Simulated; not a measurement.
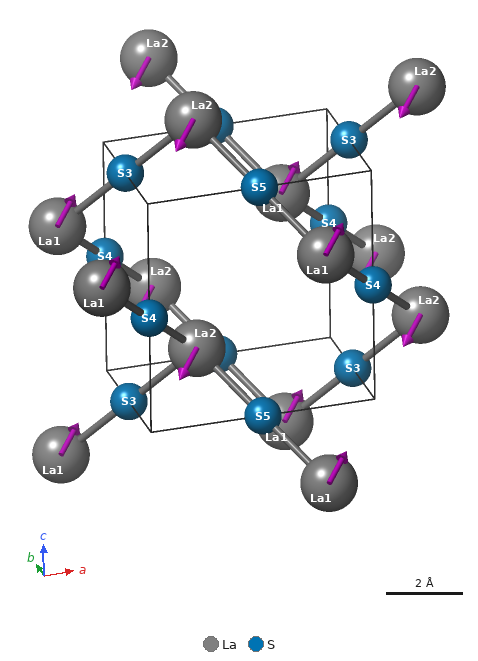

A relaxation of a crystal of La2S3 (a generated structure, set up in R-3m). The starting structure is drawn; purple arrows show the displacements (the part carried along by the change of the cell is left out), 5 times their true length.

The picture is a ball-and-stick view of the cell of the calculation, seen slightly off an axis.

Method: DFT PBE, scalar-relativistic, plane waves, PAW. Set-up: plane-wave cutoff 420 eV; k-point mesh 6 × 6 × 6; occupations gaussian; smearing width 0.02 eV; no spin polarisation; cell and atoms relaxed; force threshold 0.01 eV/Å; at most 80 steps.

**Which element moves most?**

Lanthanum: up to 0.23 Å, against 0.00 Å for sulfur.

**What happened in the run?**

The largest moves relative to the cell, 0.23 Å, are those of La1 and La2. La1 goes along [1 1 1]. S stays in place. The drawn cell changes as follows: a = b = c 6.129 → 6.413 Å (+4.6 %), α 85.4° → 83.7°, β 85.4° → 83.7°, γ 85.4° → 83.7°; the volume changes by +13.7 %. Some distances before and after: La1–S3 2.626 → 2.635 Å. Bond angles that change, for instance: S3–La1–S4 104.7° → 108.6°. The space group stays R-3m (No. 166). Over 7 accepted moves (8 points after the start) the energy falls by 3.8 meV per atom. Largest force component: 0.0097 eV/Å at the start, 0.00035 eV/Å at the end. Pressure: 0.16 GPa at the start and 0.01 GPa at the end. At 1 point the geometry stayed and the basis and grid were re-selected for the new cell (energy shift of 0.2 meV per atom at most each time). The run took 2.2 min on 1 thread of Arm Neoverse V2, on a shared host, peak memory 0.54 GiB.
